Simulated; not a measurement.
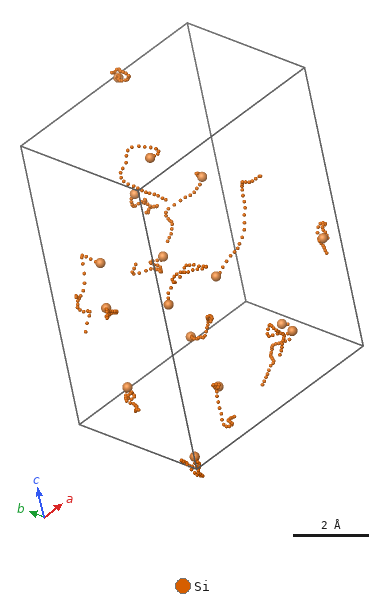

Molecular dynamics of a 16-atom cell of Si, 200 fs long. It starts from the last geometry of an earlier run, with fresh velocities. Dots mark each atom's position at evenly spaced times, in the colour of its element; spheres stand at the starting positions. Seen slightly off an axis in the reduced simulation cell.

Computed with DFT PBE-D3(BJ), scalar-relativistic, plane waves, PAW. Settings: plane-wave cutoff 420 eV; k-point mesh 2 × 2 × 2; Fermi-Dirac smearing 0.3 eV; volume 1.15 times that of the reference crystal; Langevin thermostat and barostat (NPT); set temperature 2450 K; time step 2 fs; friction 0.02 per fs; target pressure 5 GPa.

Question: Describe the motion.

Answer: In the second half of the run the atoms are, in the root-mean-square, this far from where they began (common drift taken out): Si 1.26 Å. That is a large part of the typical shortest distance between atoms in the first frame, about 2.4 Å and still growing: the atoms leave their places as in a liquid. Bond changes: 15 Si–Si bonds form between 50 fs and 200 fs; 7 Si–Si bonds break between 62 fs and 170 fs. The conserved quantity stays between −0.81 and 0.49 meV per atom of its start. A straight-line fit has a slope that amounts to +0.17 meV per atom over 200 fs (under 0.1 % of the mean kinetic energy), and the ripple about it is 0.3 % of the kinetic energy's fluctuation. With a drift under 2 % and a ripple under 7 %, the integration is accurate.

Limits of the set-up: the k-point mesh is coarse for a cell with partly filled bands.

The run took 12 min on 1 thread of Arm Neoverse V1 (shared host), peak memory 0.72 GiB.
